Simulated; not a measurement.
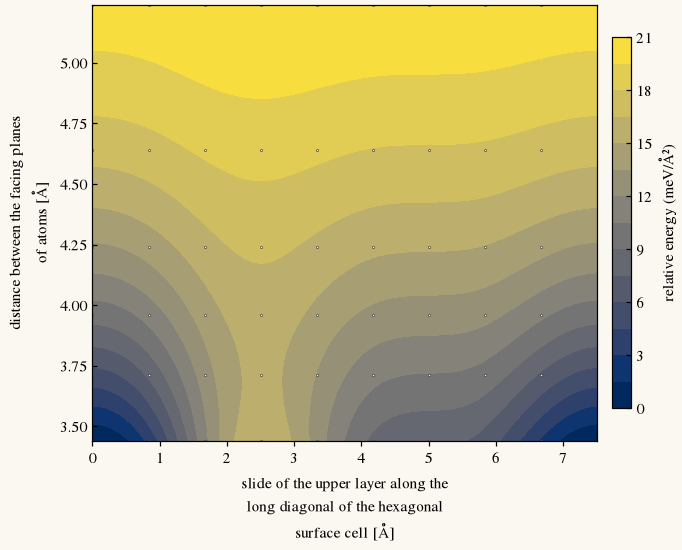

A bilayer of two InAs sheets of the honeycomb type (4 atoms in the cell). The upper layer of a bilayer is slid along a line and lifted, both layers rigid. First axis: slide of the upper layer along the long diagonal of the hexagonal surface cell, from As4 above In1. Second axis: distance between the facing planes of atoms. The grid has 9 × 6 points. Points are written as (first, second). All energies are given in meV/Å² relative to the lowest grid point. Computed with DFT PBE+D3(BJ), scalar-relativistic, plane waves, PAW. Settings: cutoff 420 eV, k-mesh 6×6×1, gaussian smearing 0.05 eV, no spin polarisation.

Drawn: filled contours, dots at the grid points. Between grid points the surface is interpolated.

The lowest grid point is at (0.00 Å, 3.44 Å). It lies at the edge of the scanned range, so the true minimum may lie outside. The highest grid point, (2.50 Å, 5.24 Å), lies 20.9 meV/Å² above the lowest.

The upper layer is now turned by 180 degrees about the normal; all else is set up alike.

What does this change do to the map?

The lowest place stays at (0.00 Å, 3.44 Å). The span from the lowest to the highest grid point shrinks from 20.9 to 17.9 meV/Å².

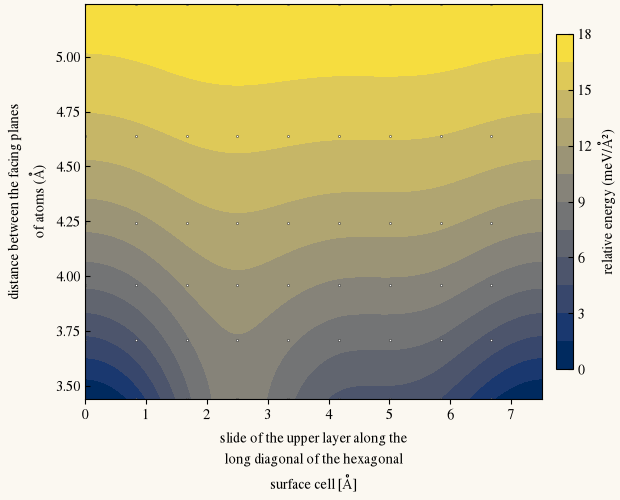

The map after the change, on a colour scale of its own. In the figure: filled contours, dots at the grid points. Between grid points the surface is interpolated.

PAW datasets: the set soft_1.

Time and hardware: of two timed runs behind this (inputs of 4 atoms), the shorter needed 8.5 min of wall time and the longer 10 min, on one thread of Arm Neoverse V2 or Intel Xeon Platinum 8488C (Sapphire Rapids). Launch command: `dft run input.yaml --threads 1 --pin off --max-ram 3072MiB --backend cpu --events-out ev --progress --plain --runs-dir out`. The hosts were shared, and the program was a development build.
